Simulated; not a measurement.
System: Cu.

Computed with an electronic-structure code: a formula put on the sites of a structure type, uncorrected energy per atom over the elements' standard states (H N O F Cl as gases), plane-wave PAW DFT, cell and atoms relaxed at 0 K and 0 GPa, spin start parallel or as listed, metals to 4 meV/atom. Level: PBE, no spin polarisation.

wave cutoff 420 eV.

The names give the starting types; a cell can relax into another structure.

Predict the energy above the element's standard state of each starting structure type. The cases: black phosphorus type; alpha-mercury type; beta-tin type; grey arsenic (A7); simple cubic; diamond type; bcc; Ga type.

The same space group, volume and energy are reached by alpha-mercury type and grey arsenic (A7) (No. 225). The lowest are alpha-mercury type and grey arsenic (A7), which are equal within what the calculation resolves; the next, bcc, is 0.038 eV/atom higher. In rising order: alpha-mercury type (0.000), grey arsenic (A7) (0.000), bcc (0.038), Ga type (0.055), black phosphorus type (0.164), beta-tin type (0.327), simple cubic (0.471), diamond type (1.041), in eV/atom. The volume per atom, in Å³, is 12.59 for black phosphorus type, 11.95 for alpha-mercury type, 13.18 for beta-tin type, 11.96 for grey arsenic (A7), 13.93 for simple cubic, 19.16 for diamond type, 12.00 for bcc and 12.11 for Ga type. The final space group number is 69 for black phosphorus type, 225 for alpha-mercury type, 141 for beta-tin type, 225 for grey arsenic (A7), 221 for simple cubic, 227 for diamond type, 229 for bcc and 70 for Ga type.

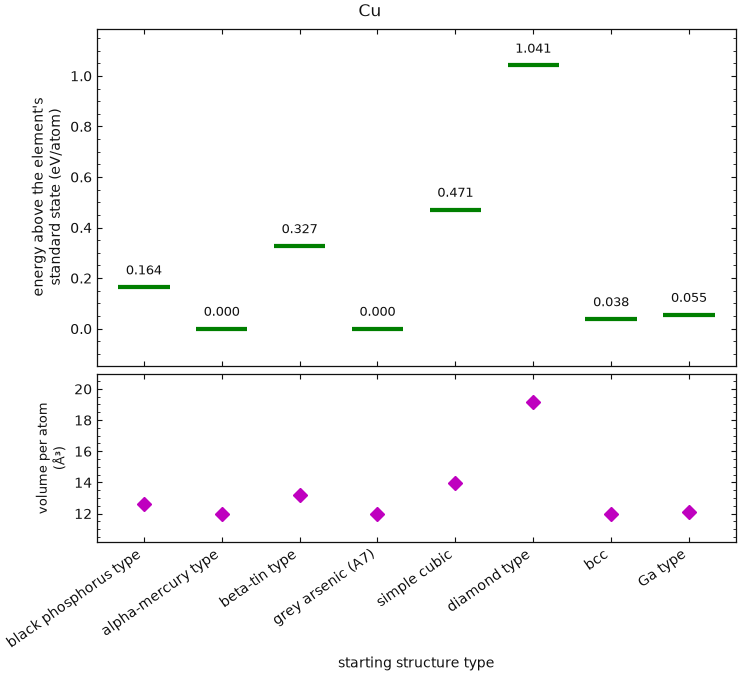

Time and hardware: 8 timed runs behind this (PBE cell relaxation) needed 6.5 s to 12 min of wall time each (median 16 s), on one thread (processor not recorded). The program was a development build.
